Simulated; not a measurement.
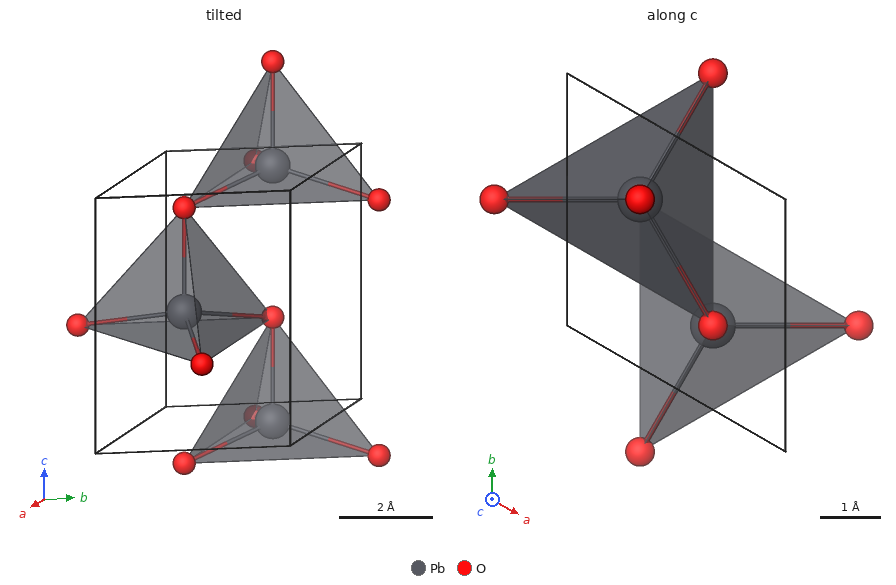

This polyhedral model is shown slightly off an axis and along the c axis. Atoms at the boundary of the conventional unit cell (the box) are drawn once for each face, edge or corner they touch. A few atoms beyond the faces are included.

PbO, space group P6_3mc (No. 186), a = 4.260 Å, b = 4.260 Å, c = 5.707 Å, α = 90.00°, β = 90.00°, γ = 120.00°. The structure was taken from a structure type filled with these elements by a generator (whether the compound takes this form wasn't checked). The cell was then strained or its atoms displaced on purpose. It went into a calculation with the program.

This one geometry was computed with an electronic-structure code (DFT, plane waves, PAW) at three levels of theory: r2SCAN, HSE06 and PBE. It was relaxed with r2SCAN and then strained.

Question: Which level gives the highest pressure at this volume, and what does that say about its equilibrium volume?

Answer: Highest: PBE (-0.2 GPa), which points to the largest equilibrium volume. Lowest, with the smallest volume: r2SCAN (-2.6 GPa) and HSE06 (-2.3 GPa). Levels within 0.5 GPa of each other can't be told apart.

Question: How does the band gap change with the level of theory?

Answer: PBE: a gap of 1.89 eV, indirect; r2SCAN: a gap of 2.06 eV, indirect; HSE06: a gap of 2.54 eV, indirect.

Question: Collect the results in a table.

Answer:
| level | cutoff (eV) | k-mesh of the run's cell | gap (eV) | pressure (GPa) |
| --- | --- | --- | --- | --- |
| r2SCAN | 500 | 12×12×4 | 2.06 | -2.6 |
| HSE06 | 420 | 6×6×4 | 2.54 | -2.3 |
| PBE | 420 | 12×12×4 | 1.89 | -0.2 |

Gaps are taken on the k-mesh, the band path or extra points of each run.

Wall-clock times with 4 atoms in the input: PBE single point, 16 s; r2SCAN single point, 31 s; HSE06 single point, 7.1 min. They ran on 2 threads (processor not recorded). Launch command: `dft run input.yaml --threads 2 --pin off --max-ram 2211MiB --backend cpu --events-out ev --progress --plain --runs-dir out`. This isn't a like-for-like benchmark. The program was a development build.
